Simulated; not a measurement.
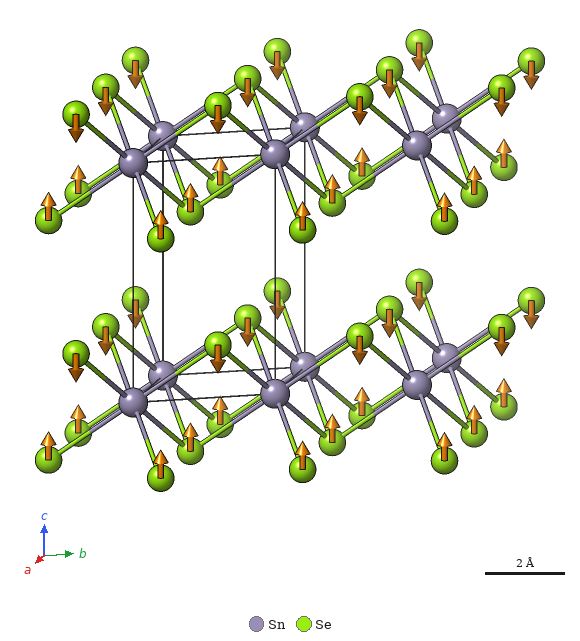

A crystal of SnSe2 (built on the 1T (CdI2) bulk type). The orange arrows show how the atoms are displaced (without the part that the change of the cell carries along), magnified 30 times. Besides, all lengths are scaled by +1.0 % (volume +3.0 %). The picture is a ball-and-stick view of the cell of the calculation, repeated 1 × 2 × 1 with one cell outlined, seen slightly off an axis.

All numbers below come from DFT, PBE, plane waves, PAW. (plane-wave cutoff 420 eV; k-point mesh 12 × 12 × 4; occupations fermi dirac; smearing width 0.02 eV; no spin polarisation)

### How are the atoms displaced, and what does the calculation give?

The Se atoms are displaced by 0.03 Å relative to the cell. No relaxation follows. Energy change: −7.2 meV per atom. The pressure goes from 2.9 to 1.7 GPa. The principal stresses (compression positive) are 2.4 GPa along c and 1.4 GPa across it. The largest forces, 0.24 eV/Å, act on 2 Se atoms of the calculation's cell. The band gap: 0.63 eV before, 0.66 eV after. Some distances before and after: Se–Sn 2.713 → 2.726 Å. The space group stays P-3m1 (No. 164).

Limits of the set-up: without a dispersion correction the spacing of layers or molecules that only dispersion holds together is unreliable.

Of two timed runs behind this (PBE single point; inputs of 3 atoms), the shorter took 3.1 s of wall time and the longer 3.4 s, on 2 threads of AMD EPYC 7R13 (Zen 3). Launch command: `dft run input.yaml --threads 2 --pin off --max-ram 29491MiB --backend cpu --events-out ev --progress --plain --runs-dir out`. The hosts were shared, and the program was a development build.
